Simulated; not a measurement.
System: ZnIn₂Te₄, space group I-4, 7 atoms in the cell.

```cif
data_structure
_symmetry_space_group_name_H-M 'I-4'
_symmetry_Int_Tables_number 82
_cell_length_a 6.1103
_cell_length_b 6.1103
_cell_length_c 12.2118
_cell_angle_alpha 90.000
_cell_angle_beta 90.000
_cell_angle_gamma 90.000
_cell_volume 455.94
loop_
_atom_site_label
_atom_site_type_symbol
_atom_site_symmetry_multiplicity
_atom_site_Wyckoff_symbol
_atom_site_fract_x
_atom_site_fract_y
_atom_site_fract_z
_atom_site_occupancy
Zn1 Zn 2 a 0.00000 0.00000 0.00000 1
In1 In 2 b 0.50000 0.50000 0.00000 1
In2 In 2 d 0.50000 0.00000 0.25000 1
Te1 Te 8 g 0.24000 0.74000 0.37000 1
```

Level of theory: DFT with r2SCAN, PAW plane waves, no spin polarisation, 5×5×5 k mesh, 500 eV cutoff.

What Bader charges does it give?

The Bader charges are In +0.82 e, Zn +0.60 e and Te −0.56 e. Summed over the cell, In gives up most (1.6 e) and Te takes most (2.2 e).

The structure was built from a prototype or by substitution, so it need not be a known phase. The atoms aren't at rest in this cell (largest force 1.4 eV/Å), so the relaxed material can differ.

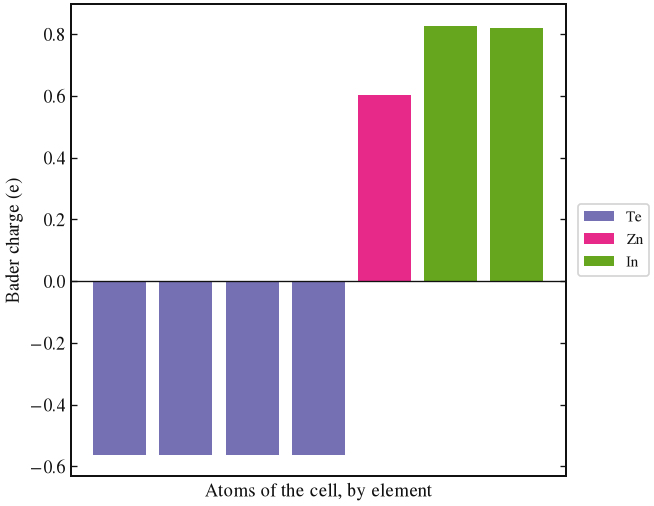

Bader charges of the atoms (positive: electrons lost).

The run behind this (7 atoms in its input) took 2.3 min (wall time) on one thread (processor not recorded). The program was a development build.
